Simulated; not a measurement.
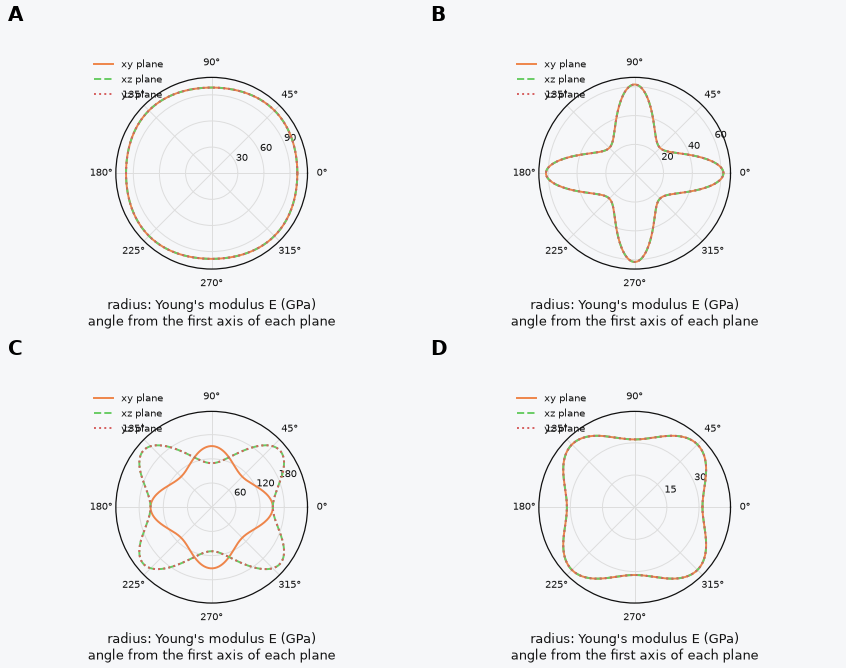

Each panel shows the Young's modulus as a function of direction in the xy, xz and yz planes for one of these solids: LiBr, Fm-3m (No. 225), 20.9 Å³/atom, ions relaxed; MgS, Pm-3n (No. 223), 28.4 Å³/atom, ions relaxed; MgSe, Fm-3m (No. 225), 20.9 Å³/atom, ions relaxed; TiAl, P4/mmm (No. 123), 16.3 Å³/atom, ions relaxed.

Method: elastic stress-strain coefficients at zero temperature from small strains of the given cell, Voigt order xx yy zz yz xz xy, Cartesian axes of the cell vectors; plane waves with PAW datasets, Γ-centred k mesh. Level: PBE, no spin polarisation.

Match the panels to the solids.

A is MgSe (E along x, y, z: 98.4, 98.4, 98.4 GPa); B is MgS (E along x, y, z: 61.6, 61.6, 61.6 GPa); C is TiAl (E along x, y, z: 152, 152, 109 GPa); D is LiBr (E along x, y, z: 31.6, 31.6, 31.6 GPa).

For TiAl, limits of the calculation: metal sensitive to the k mesh.

Cost: 4 timed runs behind this (PBE elastic-constant; inputs of 2 to 12 atoms) needed 6.5 s to 7.8 min of wall time each, on one thread of various Arm Neoverse and Intel Xeon processors. The hosts were shared, so the times are rough. The program was a development build.
